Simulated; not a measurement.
The input:

```
crystal:
  lattice:
    - [6.0014404072, 0.0, 0.0]
    - [0.0, 6.0014404072, 0.0]
    - [0.0, 0.0, 4.2436295593]
  atoms:
    - { symbol: Ba, position: [0.5, 0.0, 0.4999515426] }
    - { symbol: Ba, position: [0.0, 0.5, 0.5000484574] }
    - { symbol: Te, position: [0.0, 0.0, 0.0] }
    - { symbol: Te, position: [0.5, 0.5, 0.0] }
basis:
  ecutwfc: 420
  ecutrho_ratio: 4
kpoints:
  mp_grid: { grid: [6, 6, 8] }
  band_path:
    path:
      - [[0.0, 0.0, 0.0], [0.50000116, 0.50000116, 0.0], [1.00000233, 0.0, 0.0], [0.0, 0.0, 0.0], [1.00000233, 0.0, 0.49999767], [0.50000116, 0.50000116, 0.0]]
      - [[1.00000233, 0.0, 0.49999767], [1.00000233, 0.0, 0.0]]
    npoints: 14
hamiltonian:
  xc: pbe
scf:
  occupations: { method: gaussian, width: 0.05 }
  n_extra_bands: 17
output:
  forces: true
  stress: true
  eigenvalues: true
  populations: true
  dos: { projected: true, de: 0.02, nscf_kmesh: { grid: [9, 9, 12] } }
  bader: true
  write_density: true
  write_potential: true
  elf: true
  volumetric_format: npy
```

Run as:
```bash
dft run input.yaml --threads 2 --pin off --max-ram 2662MiB --backend cpu --events-out ev --progress --plain --runs-dir out
```

Predict the main features of the density of states.

There is a gap; over the k points computed it is 0.86 eV. By projected weight, the top eV of the valence band is Te 5p almost alone. The upper group of valence states starts about 3.3 eV under the valence-band top (which lies at −0.4 eV on this axis), with a gap beneath it; it holds about 12 electrons a cell.

The structure was built from a prototype or by substitution, so it need not be a known phase. Spin-orbit coupling is left out, which matters for Te.

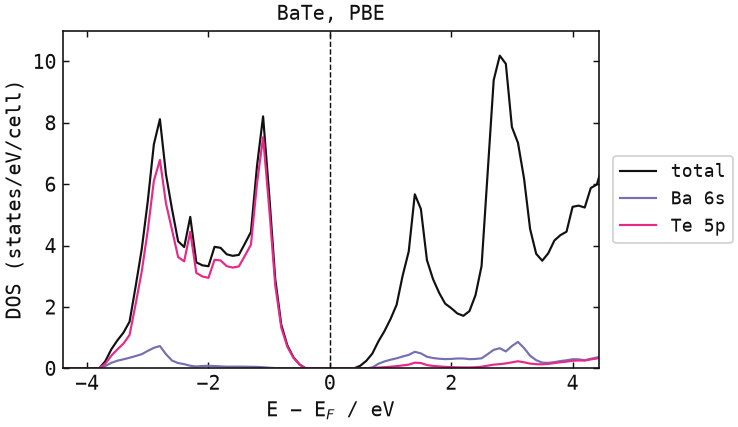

Density of states. Energies are counted from the Fermi level. The partial curves are projected on Löwdin-orthogonalised atomic shells; they sum to less than the total at higher energies, where shells without a projector contribute.

Timing: the PBE single point behind this (4 atoms in its input) took 42 s of wall time on 2 threads of Arm Neoverse V2, with a peak memory of 0.7 GiB. The host was shared, so the time is rough. The program was a development build.
